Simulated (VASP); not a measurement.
# Run report: TiO2, single-point calculation (part 2 of 2)

TiO2 (3 atoms in the cell); DFT, LDA, plane waves, PAW (VASP 6.6.1); cutoff 520 eV, 8×8×8 k-mesh, Fermi–Dirac smearing of 0.02 eV. The structure was built on a prototype by a generator. It belongs to a series of runs on one base structure; here: strained and displaced.

Geometry of the input (Å; fractional positions):
```
-0.0515  2.4916  2.5078
2.3942  -0.0583  2.5145
2.3137  2.4178  0.0223
Ti 0.0254  0.9880  0.9689
O  0.2278  0.2700  0.2616
O  0.7425  0.7637  0.7494
```

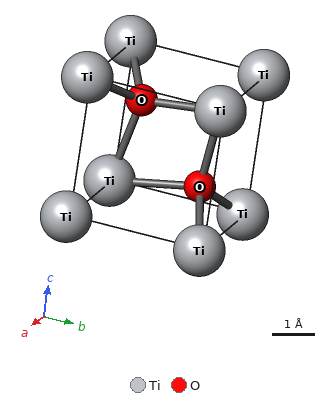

*The structure as given in the input (ball-and-stick view of the reduced cell, seen slightly off an axis).*

**Parts of OUTCAR, continued**
```
  -0.25000000  0.25000000  0.37500000       0.004
  -0.12500000  0.25000000  0.37500000       0.004
  -0.00000000  0.37500000  0.37500000       0.004
   0.12500000  0.37500000  0.37500000       0.004
   0.25000000  0.37500000  0.37500000       0.004
   0.37500000  0.37500000  0.37500000       0.004
   0.50000000  0.37500000  0.37500000       0.004
  -0.37500000  0.37500000  0.37500000       0.004
  -0.25000000  0.37500000  0.37500000       0.004
  -0.12500000  0.37500000  0.37500000       0.004
   0.00000000  0.50000000  0.37500000       0.004
   0.12500000  0.50000000  0.37500000       0.004
   0.25000000  0.50000000  0.37500000       0.004
   0.37500000  0.50000000  0.37500000       0.004
   0.50000000  0.50000000  0.37500000       0.004
  -0.37500000  0.50000000  0.37500000       0.004
  -0.25000000  0.50000000  0.37500000       0.004
  -0.12500000  0.50000000  0.37500000       0.004
  -0.00000000 -0.37500000  0.37500000       0.004
   0.12500000 -0.37500000  0.37500000       0.004
   0.25000000 -0.37500000  0.37500000       0.004
   0.37500000 -0.37500000  0.37500000       0.004
   0.50000000 -0.37500000  0.37500000       0.004
  -0.37500000 -0.37500000  0.37500000       0.004
  -0.25000000 -0.37500000  0.37500000       0.004
  -0.12500000 -0.37500000  0.37500000       0.004
  -0.00000000 -0.25000000  0.37500000       0.004
   0.12500000 -0.25000000  0.37500000       0.004
   0.25000000 -0.25000000  0.37500000       0.004
   0.37500000 -0.25000000  0.37500000       0.004
   0.50000000 -0.25000000  0.37500000       0.004
  -0.37500000 -0.25000000  0.37500000       0.004
  -0.25000000 -0.25000000  0.37500000       0.004
  -0.12500000 -0.25000000  0.37500000       0.004
  -0.00000000 -0.12500000  0.37500000       0.004
   0.12500000 -0.12500000  0.37500000       0.004
   0.25000000 -0.12500000  0.37500000       0.004
   0.37500000 -0.12500000  0.37500000       0.004
   0.50000000 -0.12500000  0.37500000       0.004
  -0.37500000 -0.12500000  0.37500000       0.004
  -0.25000000 -0.12500000  0.37500000       0.004
  -0.12500000 -0.12500000  0.37500000       0.004
  -0.00000000  0.00000000  0.50000000       0.002
   0.12500000 -0.00000000  0.50000000       0.004
   0.25000000 -0.00000000  0.50000000       0.004
   0.37500000 -0.00000000  0.50000000       0.004
   0.50000000  0.00000000  0.50000000       0.002
   0.00000000  0.12500000  0.50000000       0.004
   0.12500000  0.12500000  0.50000000       0.004
   0.25000000  0.12500000  0.50000000       0.004
   0.37500000  0.12500000  0.50000000       0.004
   0.50000000  0.12500000  0.50000000       0.004
  -0.37500000  0.12500000  0.50000000       0.004
  -0.25000000  0.12500000  0.50000000       0.004
  -0.12500000  0.12500000  0.50000000       0.004
  -0.00000000  0.25000000  0.50000000       0.004
   0.12500000  0.25000000  0.50000000       0.004
   0.25000000  0.25000000  0.50000000       0.004
   0.37500000  0.25000000  0.50000000       0.004
   0.50000000  0.25000000  0.50000000       0.004
  -0.37500000  0.25000000  0.50000000       0.004
  -0.25000000  0.25000000  0.50000000       0.004
  -0.12500000  0.25000000  0.50000000       0.004
  -0.00000000  0.37500000  0.50000000       0.004
   0.12500000  0.37500000  0.50000000       0.004
   0.25000000  0.37500000  0.50000000       0.004
   0.37500000  0.37500000  0.50000000       0.004
   0.50000000  0.37500000  0.50000000       0.004
  -0.37500000  0.37500000  0.50000000       0.004
  -0.25000000  0.37500000  0.50000000       0.004
  -0.12500000  0.37500000  0.50000000       0.004
  -0.00000000  0.50000000  0.50000000       0.002
   0.12500000  0.50000000  0.50000000       0.004
   0.25000000  0.50000000  0.50000000       0.004
   0.37500000  0.50000000  0.50000000       0.004
   0.50000000  0.50000000  0.50000000       0.002

 E-fermi :   6.7560

 k-point     1 :       0.0000    0.0000    0.0000
  band No.  band energies     occupation
      1     -50.8482      2.00000
      2     -27.3477      2.00000
      3     -27.3399      2.00000
      4     -27.3335      2.00000
      5     -12.7661      2.00000
      6      -9.2710      2.00000
      7       0.5483      2.00000
      8       0.6757      2.00000
      9       0.7301      2.00000
     10       5.0631      2.00000
     11       5.1371      2.00000
     12       5.4161      2.00000
     13       7.1408      0.00000
     14       7.9234      0.00000
     15      10.9285      0.00000
     16      11.1273      0.00000
     17      11.3654      0.00000
     18      13.1353      0.00000
     19      19.1268      0.00000

 k-point     2 :       0.1250    0.0000   -0.0000
  band No.  band energies     occupation
      1     -50.8459      2.00000
      2     -27.3733      2.00000
      3     -27.3454      2.00000
      4     -27.3359      2.00000
      5     -12.6107      2.00000
      6      -9.4448      2.00000
      7       0.6470      2.00000
      8       0.7579      2.00000
      9       1.1098      2.00000
     10       4.6719      2.00000
     11       4.8626      2.00000
     12       5.1809      2.00000
     13       7.3941      0.00000
     14       7.9888      0.00000
     15      10.4967      0.00000
     16      11.0512      0.00000
     17      11.3095      0.00000
     18      13.6231      0.00000
     19      19.1347      0.00000

 k-point     3 :       0.2500    0.0000   -0.0000
  band No.  band energies     occupation
      1     -50.8403      2.00000
      2     -27.4387      2.00000
      3     -27.3541      2.00000
      4     -27.3422      2.00000
      5     -12.2017      2.00000
      6      -9.8607      2.00000
      7       0.9512      2.00000
      8       1.0343      2.00000
      9       1.8936      2.00000
     10       4.0205      2.00000
     11       4.3244      2.00000
     12       4.6201      2.00000
     13       7.6974      0.00000
     14       7.9860      0.00000
     15       9.5962      0.00000
     16      10.8898      0.00000
     17      11.1616      0.00000
     18      14.8088      0.00000
     19      18.9960      0.00000

 k-point     4 :       0.3750    0.0000   -0.0000
  band No.  band energies     occupation
      1     -50.8347      2.00000
      2     -27.5030      2.00000
      3     -27.3624      2.00000
      4     -27.3484      2.00000
      5     -11.6960      2.00000
      6     -10.3259      2.00000
      7       1.2726      2.00000
      8       1.3553      2.00000
      9       2.6277      2.00000
     10       3.4696      2.00000
     11       3.9196      2.00000
     12       4.1774      2.00000
     13       7.6894      0.00000
     14       7.7783      0.00000
     15       8.8770      0.00000
     16      10.8408      0.00000
     17      11.1019      0.00000
     18      15.7652      0.00000
     19      19.0885      0.00000

 k-point     5 :       0.5000    0.0000   -0.0000
  band No.  band energies     occupation
      1     -50.8324      2.00000
      2     -27.5294      2.00000
      3     -27.3659      2.00000
      4     -27.3510      2.00000
      5     -11.3947      2.00000
      6     -10.5974      2.00000
      7       1.3988      2.00000
      8       1.5093      2.00000
      9       2.9230      2.00000
     10       3.2327      2.00000
     11       3.7884      2.00000
     12       4.0339      2.00000
     13       7.5598      0.00000
     14       7.6875      0.00000
     15       8.6445      0.00000
     16      10.8491      0.00000
     17      11.1038      0.00000
     18      16.0069      0.00000
     19      19.3132      0.00000

 [... the levels of 254 k-points are left out ...]

 k-point   260 :       0.5000    0.5000    0.5000
  band No.  band energies     occupation
      1     -50.8284      2.00000
      2     -27.5523      2.00000
      3     -27.3748      2.00000
      4     -27.3595      2.00000
      5     -11.2951      2.00000
      6     -10.6194      2.00000
      7       1.5712      2.00000
      8       1.6003      2.00000
      9       2.9348      2.00000
     10       3.0490      2.00000
     11       3.5887      2.00000
     12       3.8972      2.00000
     13       7.5899      0.00000
     14       7.7877      0.00000
     15       8.8838      0.00000
     16      10.6651      0.00000
     17      10.9571      0.00000
     18      15.9533      0.00000
     19      19.5676      0.00000

  Total       -1.2129374     -4.8607325     -5.4150233      0.1969623     -0.1696357     -0.1392378
  in kB      -65.8069610   -263.7152041   -293.7878136     10.6860359     -9.2034486     -7.5542373
  external PRESSURE =    -207.7699929 kB  Pullay stress =       0.0000000 kB

 POSITION                                       TOTAL-FORCE (eV/Angst)
 -----------------------------------------------------------------------------------
      4.60591      2.34829      2.56963        -0.102654      0.197471      0.022562
      1.23997      1.18434      1.25603        -0.373803     -0.144662      0.212392
      3.52410      3.61739      3.79908         0.476457     -0.052809     -0.234954
 -----------------------------------------------------------------------------------
    total drift:                               -0.000117     -0.000071     -0.000016

  FREE ENERGIE OF THE ION-ELECTRON SYSTEM (eV)
  ---------------------------------------------------
  free  energy   TOTEN  =       -28.4798277427 eV

  energy  without entropy=      -28.4798277427  energy(sigma->0) =      -28.47982774
```

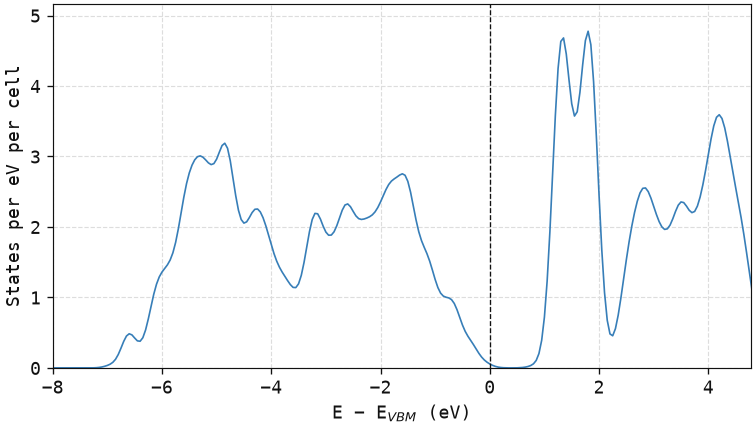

*Density of states (the curve is built from the levels of the k mesh with Gaussians 0.3 eV wide, which also blur the band edges), with energies from the valence-band top.*

There is a gap of 0.78 eV on the k-point mesh. Small ripples come from the finite k-point mesh.

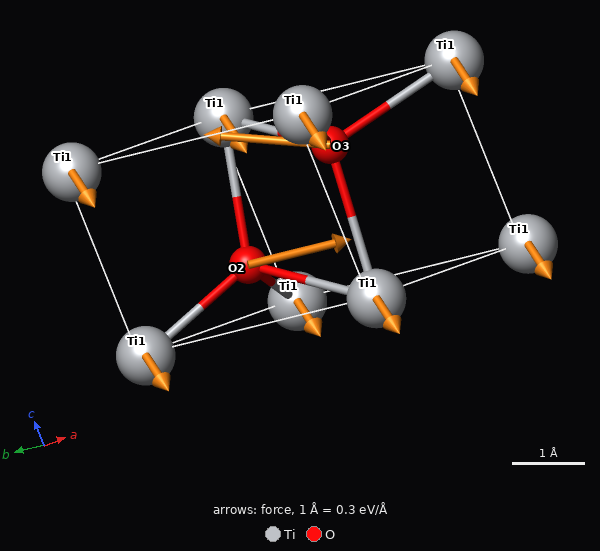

*Forces on the atoms as orange arrows (ball-and-stick view of the reduced cell, seen at an oblique angle; atoms are numbered from 1 in the order of the input).*

The largest act on O3 (0.53 eV/Å); O2 (0.45 eV/Å); Ti1 (0.22 eV/Å). The geometry is not a stationary point of this energy.

**Key numbers**

```json
{"quantity": "outcome", "value": "converged"}
{"quantity": "space group (tolerance 0.01 Å)", "value": "P1 (1)"}
{"quantity": "electrons treated", "value": "24"}
{"quantity": "free energy", "value": "−28.4798 eV"}
{"quantity": "Fermi energy", "value": "6.756 eV"}
{"quantity": "band gap", "value": "0.78 eV"}
{"quantity": "pressure", "value": "−20.78 GPa"}
{"quantity": "largest force (length of the vector)", "value": "0.534 eV/Å"}
```

Hardware: one MPI rank of Intel Xeon Platinum 8488C. The host was shared with other jobs.
